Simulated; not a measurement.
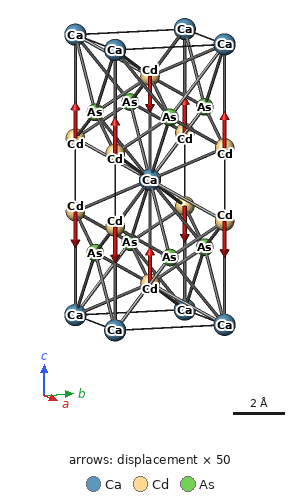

A relaxation of crystalline CaCd₂As₂ (built on the CaSi2Ni2-139 type type). The starting structure is drawn; red arrows show the displacements (the part carried along by the change of the cell is left out), 50 times their true length.

A ball-and-stick model of the conventional cell (2 times the calculation's cell), seen slightly off an axis. Lengths and directions refer to the drawn axes.

Computed with an electronic-structure code, DFT, PBEsol, plane waves, PAW. Settings: plane-wave cutoff 420 eV; k-point mesh 6 × 6 × 6; occupations fermi dirac; smearing width 0.03 eV; no spin polarisation; cell and atoms relaxed; force threshold 0.01 eV/Å; at most 120 steps.

Which element moves most?

Answer. Cadmium: up to 0.030 Å, against 0.000 Å for arsenic.

Describe the change and its energy.

Answer. The largest moves relative to the cell, 0.030 Å, are those of Cd atoms. As and Ca stay in place. The drawn cell changes as follows: a = b 4.641 → 4.899 Å (+5.6 %), c 11.291 → 9.925 Å (−12.1 %); the volume changes by −2.0 %. Some distances before and after: Ca–Cd 4.170 → 3.636 Å, Cd–Cd 2.951 → 2.654 Å, As–Ca 3.654 → 3.487 Å, Ca–Cd 3.598 → 3.709 Å. The space group stays I4/mmm (No. 139). Over 8 accepted moves (9 points after the start) the energy falls by 62.7 meV per atom. The largest force component goes from 1.3 to 0.0017 eV/Å. Pressure: 0.16 GPa at the start and 0.00 GPa at the end. The SCF was repeated once at an unchanged geometry on a basis and grid sized afresh for the cell, which shifted the energy by less than 0.05 meV per atom at most.

Cost: the PBEsol relaxation behind this (5 atoms in its input) took 37 s of wall time on 2 threads of Arm Neoverse V2, with a peak memory of 0.53 GiB. Command: `dft run input.yaml --threads 2 --pin off --max-ram 2211MiB --backend cpu --events-out ev --progress --plain --runs-dir out`. The host was shared with other jobs. The program was a development build.
